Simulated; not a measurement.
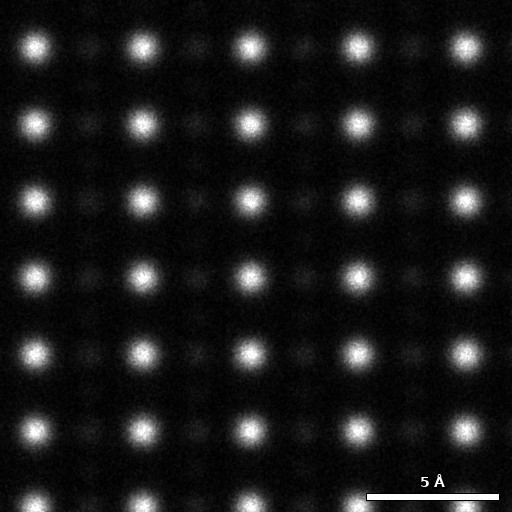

HAADF-like image of TiPbO$_{3}$ (Amm2, No. 38). Simulation: incoherent imaging, intensity Z^1.7 per atom, probe width 0.83 Å, thin sample. The probe carries 25 % of its weight in a tail 2.5 times as wide. Shot noise was added. Structure: the geometry relaxed (final pressure about -7 GPa) with the program, DFT, PAW plane waves, pbe, spin-orbit; the starting structure was generated, so it need not be a known form of this composition.

```
Pb O Ti
1.0
     4.11039    0.00000    0.00000
     0.00000    5.85636    0.00000
     0.00000    0.00000    5.86332
Pb O Ti
2 6 2
Cartesian
  0.0000 2.9282 3.2119
  0.0000 0.0000 0.2802
  2.0552 1.4774 1.1436
  2.0552 4.3790 1.1436
  0.0000 2.9282 5.5512
  2.0552 4.4056 4.0752
  2.0552 1.4508 4.0752
  0.0000 0.0000 2.6196
  2.0552 2.9282 0.0490
  2.0552 0.0000 2.9807
```

Which beam direction gives this image, [011], [111], [001] or [110]? (Directions equivalent by symmetry count as one.)

[001]. The projected cells are 4.11 × 4.14 Å, 90° for [011]; 1.84 × 4.14 Å, 90° for [111]; 2.93 × 4.11 Å, 90° for [001]; 3.36 × 3.38 Å, 120° for [110], and the image repeats as the [001] one does.

Time and hardware: the run behind this (5 atoms in its input) needed 7.7 min of wall time on 2 threads of Arm Neoverse V1. The command was `dft run input.yaml --threads 2 --pin off --max-ram 3584MiB --backend cpu --events-out ev --progress --plain --runs-dir out`. The host was shared with other jobs. The program was a development build.
